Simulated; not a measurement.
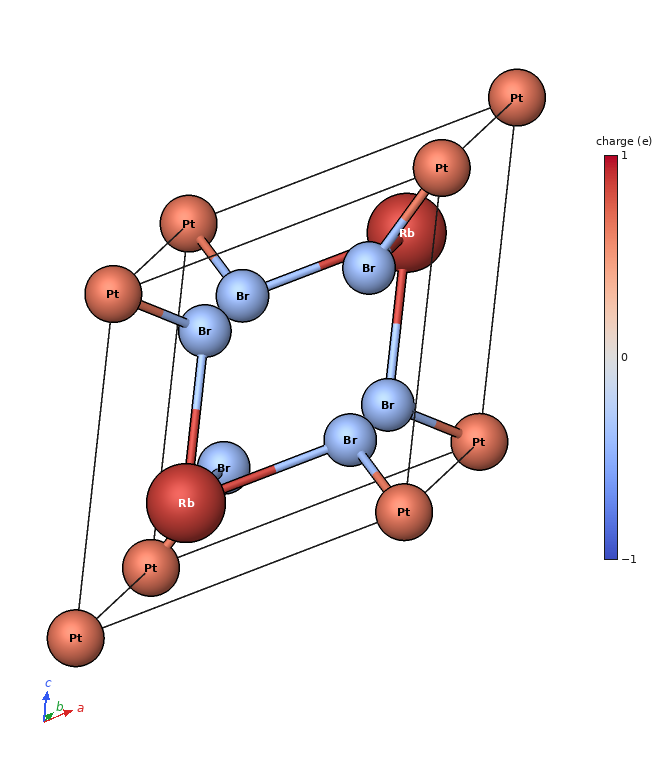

A ball-and-stick rendering, viewed slightly off an axis. The wireframe shows the simulation cell. The atoms of this Rb₂PtBr₆ cell are coloured by their Bader charge.

Electronic-structure method: DFT, PAW plane waves, r2SCAN. Parameters: wavefunction cutoff 500 eV, Brillouin-zone sampling on a 5×5×5 mesh, Methfessel-Paxton smearing of 0.033 eV, no spin polarisation.

### Interpret the colouring.

Most positive: Rb; most negative: Br. Charges: about Rb +0.9 e; Pt +0.6 e; Br -0.4 e.

The geometry is that of a generated cell, made by putting these elements into a known structure type (the compound may or may not exist in this form), without relaxation. It went into a calculation with the program.

At this level of theory the cell isn't at rest (force components up to 0.8 eV/Å), so its distances can differ from those at equilibrium, the more so the softer the solid.

Timing: the run behind this (9 atoms in its input) took 74 s of wall time on one thread (processor not recorded). The program was a development build.
